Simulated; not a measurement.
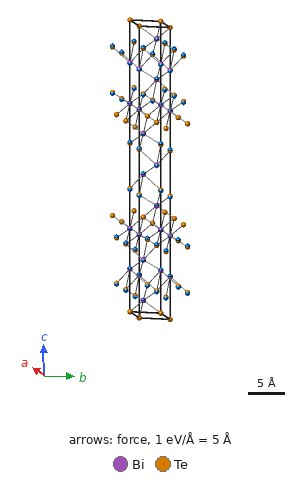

Starting geometry of a crystal of Bi$_{4}$Te$_{3}$ (a generated structure, set up in R-3m) with the computed forces as blue arrows. A ball-and-stick model of the conventional cell (3 times the calculation's cell), seen from a free direction. Lengths and directions refer to the drawn axes.

Method: DFT, PBE, plane-wave PAW, default files, scalar-relativistic.

Input file:
```yaml
crystal:
  lattice:
    - [2.2402390424, 1.2934026142, 14.0551407081]
    - [-2.2402390424, 1.2934026142, 14.0551407081]
    - [0.0, -2.5868052283, 14.0551407081]
  atoms:
    - { symbol: Bi, position: [0.7141717231, 0.7141717231, 0.7141717231] }
    - { symbol: Bi, position: [0.2858282769, 0.2858282769, 0.2858282769] }
    - { symbol: Bi, position: [0.1466993084, 0.1466993084, 0.1466993084] }
    - { symbol: Bi, position: [0.8533006916, 0.8533006916, 0.8533006916] }
    - { symbol: Te, position: [0.0, 0.0, 0.0] }
    - { symbol: Te, position: [0.4218817704, 0.4218817704, 0.4218817704] }
    - { symbol: Te, position: [0.5781182296, 0.5781182296, 0.5781182296] }
kpoints:
  mp_grid: { grid: [12, 12, 12] }
scf:
  occupations: { method: fermi_dirac, width: 0.05 }
hamiltonian:
  xc: pbe
  pseudopotentials: { kind: paw }
output:
  forces: true
  stress: true
  populations: true
  efg: { quadrupole_moments_barn: { Bi: -0.516 }, contact_densities: true }
relax:
  f_tol: 0.02
  max_steps: 60
```

Launched with:
```bash
dft run input.yaml --threads 1 --pin off --max-ram 3072MiB --backend cpu --events-out ev --progress --plain --runs-dir out
```

Is this structure relaxed? If not, where do the atoms go?

It isn't relaxed: the largest force vector, on Te atoms, is 0.11 eV/Å. The final displacements follow the starting forces only in part (cosine between the two patterns 0.73). Over 2 geometry steps the energy falls by 0.6 meV per atom. Largest force component: 0.11 eV/Å at the start, 0.0057 eV/Å at the end. The largest moves, 0.030 Å, are those of Te6 and Te7. Te6 goes along −c. By element the largest moves are Te 0.030 Å, Bi 0.010 Å. The cell stays as it was. Some distances before and after: Bi3–Te6 3.564 → 3.592 Å, Bi1–Te6 3.112 → 3.100 Å, Bi3–Bi4 3.087 → 3.076 Å, Bi1–Te5 3.272 → 3.267 Å. The space group stays R-3m (No. 166). Cost: 5.9 min on 1 thread of Intel(R) Xeon(R) Platinum 8259CL CPU @ 2.50GHz (Skylake/Cascade Lake), with other jobs on the host, peak memory 2.4 GiB.
